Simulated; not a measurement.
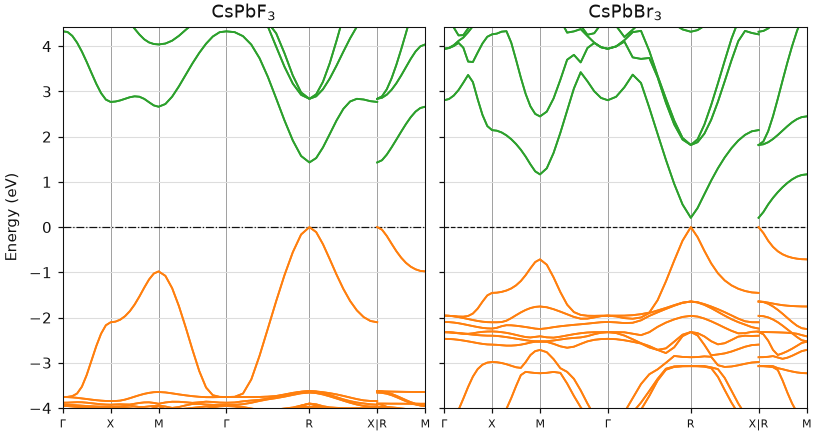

Band structures of two compounds with space group Pm-3m and 5 atoms in the cell that differ in one element, each in its own cell. Zero is the valence-band top, or the Fermi level for a metal. Level of theory: DFT PBEsol, spin-orbit coupling, plane waves, PAW.

What does putting Br in place of F do to the gap?

Gaps along the path: CsPbF₃ 1.43 eV (direct), at 21.8 Å³ per atom; CsPbBr₃ 0.21 eV (direct), at 40.5 Å³ per atom. Going from F to the heavier Br narrows the gap by 1.22 eV.

Time and hardware: of two timed runs behind this (PBEsol single point with spin-orbit coupling), the shorter needed 21 s of wall time and the longer 29 s, on 8 threads of Arm Neoverse V1 or Arm Neoverse V2. Shared hosts; development build.
